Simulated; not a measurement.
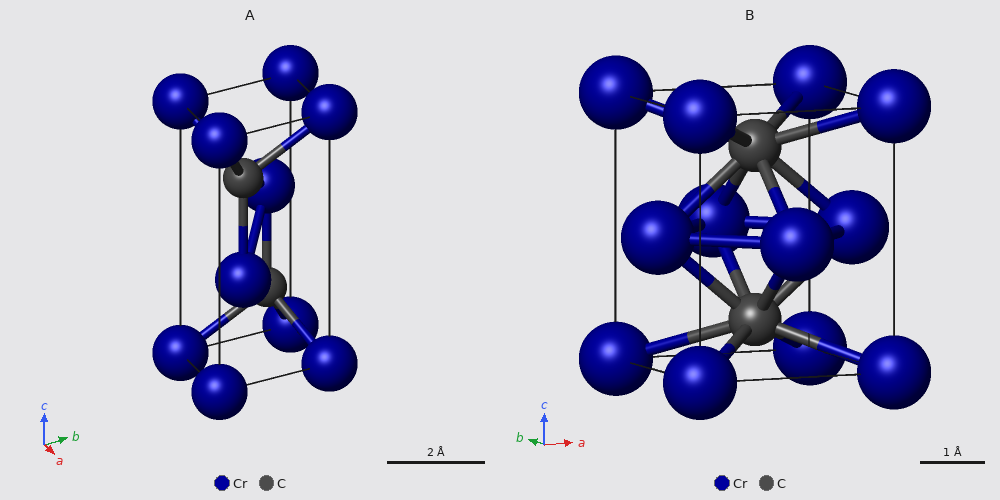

Two structures of Cr$_{3}$C$_{2}$, each relaxed to rest (conventional cells in solid outline, small ones repeated, not to one scale). Method: DFT PBE, scalar-relativistic, plane waves, PAW, with collinear spins.

Which structures are these?

A: 5 atoms a cell on a primitive hexagonal lattice, P-3m1. B: 5 atoms a cell on a primitive tetragonal lattice, P4/mmm.

Which structure wins energetically, and by what margin?

A is lower, by 287 meV/atom at this level of theory (energies at zero smearing). Volumes: A 9.5, B 9.2 Å³/atom.

One or both may be structure types tried for this composition rather than known phases.

Of two timed runs behind this (PBE cell relaxation), the shorter took 2.2 min of wall time and the longer 2.9 min, on one thread of Intel Xeon 6975P-C (Granite Rapids) or Intel Xeon Platinum 8488C (Sapphire Rapids). Shared hosts; development build.
